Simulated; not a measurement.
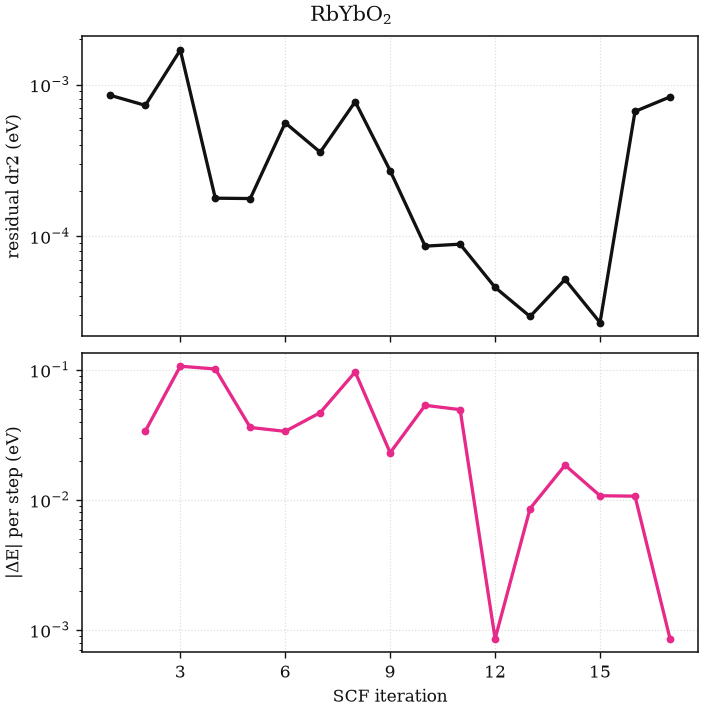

The plot shows the SCF iterations of a calculation: density residual dr2, step-to-step change of the Harris–Foulkes energy. The run starts from the density of an earlier run.

System: RbYbO2 (R-3m, 4 atoms in the cell).
Method: DFT PBE+U, spin-orbit coupling, plane waves, PAW; cutoff 420 eV, 8×8×8 k-mesh, Gaussian smearing of 0.05 eV, U = 6 eV on Yb f.

Question: How did this run end?

Answer: It was still iterating, at step 17, when the time limit ended it. The residual wanders between about 2.7 × 10⁻⁵ and 8 × 10⁻⁴ over the last 7 steps, with no lasting fall.

Question: Read the residual at the first and at the last step drawn.

Answer: It starts near 8 × 10⁻⁴ and ends near 8 × 10⁻⁴ eV.

Cost: a run of the PBE+U single point with spin-orbit coupling behind this was stopped at its time limit after 3.8 min of wall time on 4 threads of AMD EPYC (Zen 3). Shared host; development build.
